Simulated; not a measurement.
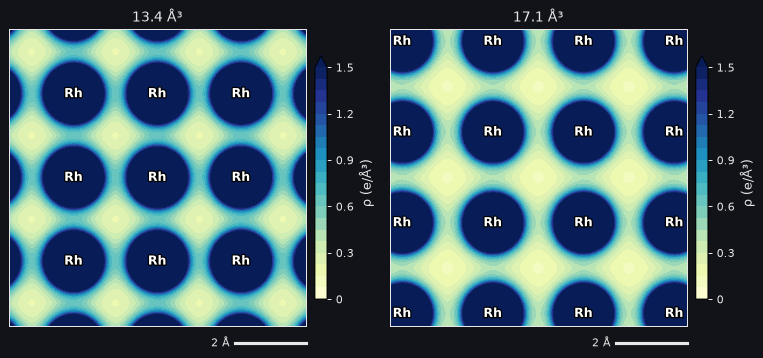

Rh. The valence electron density of cells scaled evenly to different volumes (given per atom above each panel), on the (100) plane of each (indices in the axes of the cell below), at one length scale and on one colour scale.

A generated structure, not necessarily the stable one; computed without spin polarisation.

Level of theory: DFT, LDA (PW92), plane waves (420 eV) with PAW, scalar-relativistic.

In a PAW calculation such maps are meaningful between the atoms, not at the nuclei.

The largest cell:

```
Rh
1.0
     2.57652    0.00000    0.00000
     0.00000    2.57652    0.00000
     0.00000    0.00000    2.57652
Rh
1
Direct
  0.00000 0.00000 0.00000
```

| volume (Å³/atom) | Rh–Rh contact in the plane (Å) | ρ at its midpoint (e/Å³) | pressure (GPa) | 
| --- | --- | --- | --- |
| 13.44 | 2.378 | 0.646 | 39.7 | 
| 15.27 | 2.481 | ? | ? | 
| 17.10 | 2.577 | 0.439 | −19.6 | 

What values belong in the row with question marks?

Over the known rows ln ρ falls by 1.94 per Å of Rh–Rh distance (the line through the two), which gives 0.529 e/Å³ at 2.481 Å; the calculation gives 0.526 e/Å³. For the pressure, a straight line in volume between the neighbouring rows gives 10.1 GPa; the calculation gives −0.2, lower because pressure rises ever faster on compression.

Run times: 3 timed runs behind this took 0.98 to 1.6 s of wall time each, on 2 threads of Intel Xeon Platinum 8375C (Ice Lake). The hosts were shared, and the program was a development build.
